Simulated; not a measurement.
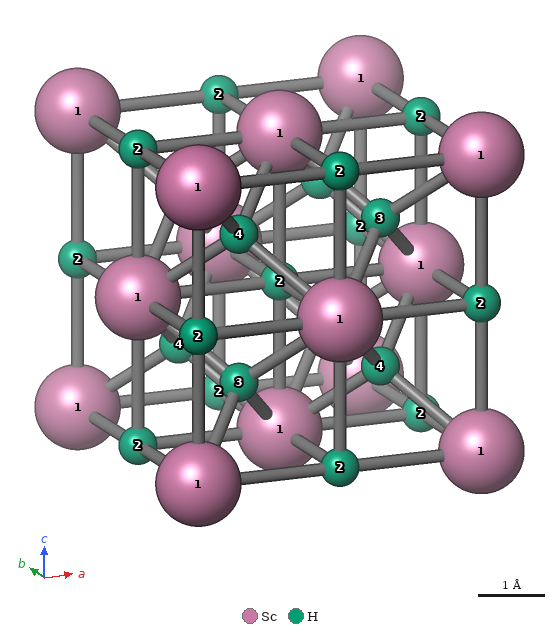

This is solid ScH3 (built on the BiF3 type). A ball-and-stick model of the conventional cell (4 times the calculation's cell), seen slightly off an axis. Lengths and directions refer to the drawn axes.

Method: DFT PBEsol, scalar-relativistic, plane waves, PAW. Set-up: plane-wave cutoff 420 eV; k-point mesh 10 × 10 × 10; occupations gaussian; smearing width 0.05 eV; no spin polarisation.

Change: All lengths are scaled by +0.6 % (volume +1.9 %), the atoms keeping their fractional coordinates. No relaxation follows.

Q: Predict the response.

A: The energy changes by less than 1 meV per atom. Pressure: −0.2 GPa before, −2.3 GPa after. All forces vanish by symmetry. Near-neighbour distances before and after: H–Sc 2.354 → 2.369 Å, H–Sc 2.039 → 2.051 Å. The space group stays Fm-3m (No. 225).

Cost: two timed runs behind this (PBEsol single point; inputs of 4 atoms) took 0.27 s of wall time each, on 4 threads (processor not recorded). The program was a development build.
